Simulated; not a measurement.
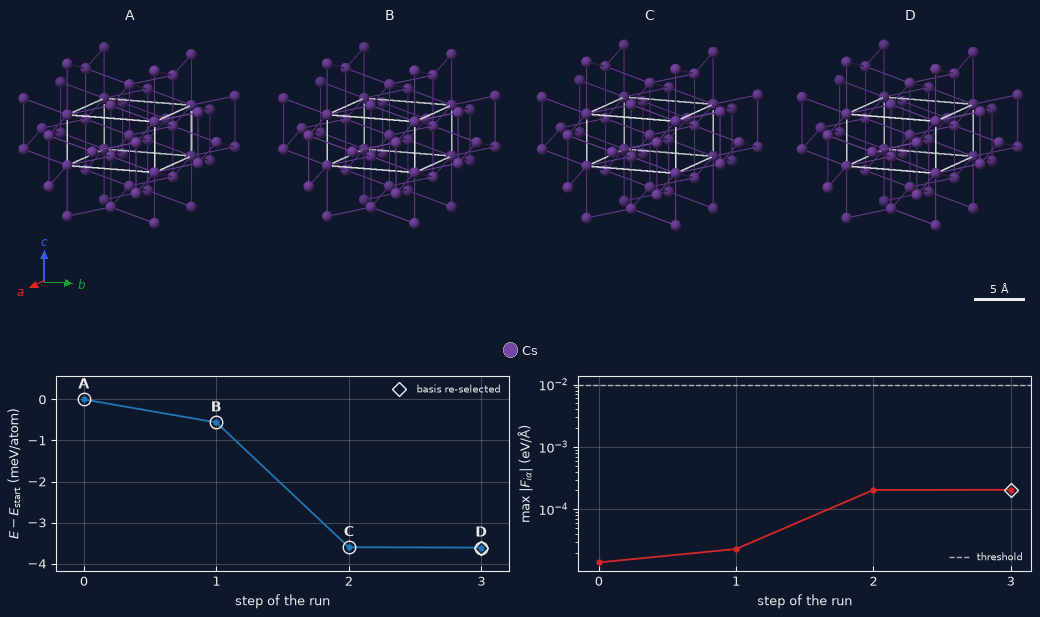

Frames of a relaxation of a crystal of Cs (a generated structure, set up in I4_1/amd), marked on the history of the run. A ball-and-stick model of the conventional cell (2 times the calculation's cell), seen slightly off an axis. Lengths and directions refer to the drawn axes.

Phase: beta-Sn type.

Level of theory: DFT, r2SCAN, plane waves (500 eV) with PAW, scalar-relativistic. (plane-wave cutoff 500 eV; k-point mesh 7 × 7 × 5; occupations fermi dirac; smearing width 0.1 eV; no spin polarisation; cell and atoms relaxed; force threshold 0.01 eV/Å; at most 60 steps)

> Describe the path.

The atoms keep their places relative to the cell (all moves are under 0.005 Å). The drawn cell changes as follows: a = b 9.471 → 9.679 Å (+2.2 %), c 5.171 → 5.299 Å (+2.5 %), α 90.0° → 90.2°, β 90.0° → 90.2°, γ 90.0° → 89.8°; the volume changes by +7.0 %. Some distances before and after: Cs–Cs 5.171 → 5.299 Å, Cs–Cs 4.909 → 5.016 Å. The space group (tolerance 0.01 Å) goes from I4_1/amd (No. 141) to C2/c (No. 15). The energy falls by 3.6 meV per atom in 2 accepted moves (3 points after the start). The pressure goes from 0.14 to 0.01 GPa. The SCF was repeated once at an unchanged geometry on a basis and grid sized afresh for the cell, which shifted the energy by less than 0.05 meV per atom at most. Cost: 3.4 min on 1 thread of Intel(R) Xeon(R) Platinum 8259CL CPU @ 2.50GHz (Skylake/Cascade Lake) (shared host), peak memory 1.4 GiB. Energy changes below include the shifts from bases selected anew. From step 0 to 1: volume +0.6 %, energy −0.6 meV per atom. From step 1 to 2: volume +6.4 %, energy −3.0 meV per atom. From step 2 to 3: energy 0.0 meV per atom.
